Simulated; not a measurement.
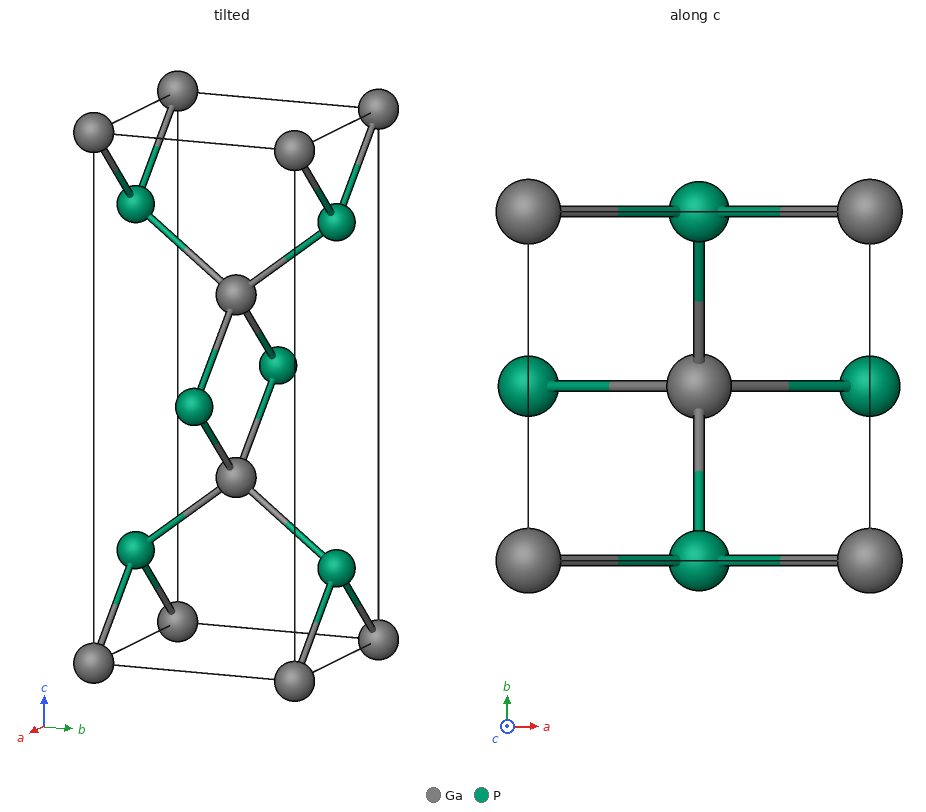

Crystal structure, ball-and-stick style, seen slightly off an axis and along the c axis. The edges of the conventional unit cell are marked. Cell: a = 3.67 Å, b = 3.76 Å, c = 9.34 Å, α = 90.00°, β = 90.00°, γ = 90.00°.

Source of the structure: a structure type filled with these elements by a generator (whether the compound takes this form wasn't checked). Earlier steps of the study may have refined or changed the cell and positions. It went into a calculation with the program.

**Caption:**

The stoichiometry is GaP. It is primitive orthorhombic, space group Pmmm (No. 47). In the cell are 3 Ga, 3 P, which makes 3 formula units. The Ga atoms are each bonded to four P at about 2.4 to 2.5 Å. The P atoms are each bonded to four Ga at about 2.4 to 2.5 Å. The bonds build a three-dimensional framework.

Computational set-up: DFT PBE, scalar-relativistic, plane waves, PAW, plane waves up to 420 eV, the zone sampled with 10×10×4 points, Gaussian smearing of 0.1 eV, no spin polarisation.

**What is the band gap, if any?**

No gap: in this calculation bands cross the Fermi level.

**What does a Bader analysis give?**

Ga +0.71 to +0.80 e; P -0.81 to -0.75 e.

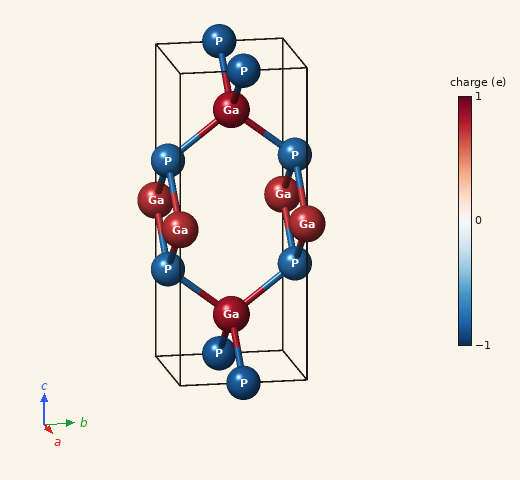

The atoms coloured by those charges. The run's cell of 6 atoms is drawn, so axes and origin can differ from the first picture.

**Has the structure come to rest?**

Yes. All forces vanish to within 0.01 eV/Å. The pressure is 0.0 GPa, close to zero.

Run time: the PBE single point behind this (6 atoms in its input) needed 2.6 min (wall time) on one thread of Arm Neoverse V1, with a peak memory of 0.81 GiB. The command was `dft run input.yaml --threads 1 --pin off --max-ram 2560MiB --backend cpu --events-out ev --progress --plain --runs-dir out`. The host was shared, so the time is rough. The program was a development build.
